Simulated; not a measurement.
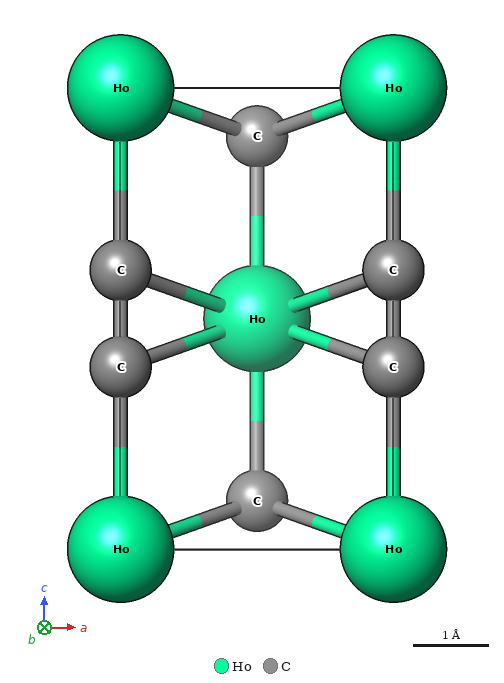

The crystal in a ball-and-stick representation, seen along the b axis. One conventional unit cell is outlined, and atoms on its boundary appear in each equivalent place.

The lattice constants are a = 3.64 Å, b = 3.64 Å, c = 6.16 Å, α = 90.00°, β = 90.00°, γ = 90.00°.

Contacts drawn as bonds: C–C up to 1.76 Å, C–Ho up to 3.07 Å (cut-off distances).

The composition is HoC2.

**To which lattice type does it belong?**

Body-centred tetragonal.

**Which atoms are bonded to Ho?**

Ten C at about 2.4 to 2.7 Å.

**In how many dimensions do the bonds extend?**

The bonds build a three-dimensional framework.

Starting structure: a structure type known for this compound. It was relaxed at fixed volume with DFT PBEsol, scalar-relativistic, plane waves, PAW.

Time and hardware: the PBEsol fixed-volume relaxation behind this (3 atoms in its input) needed 56 s on 4 threads (processor not recorded). The program was a development build.
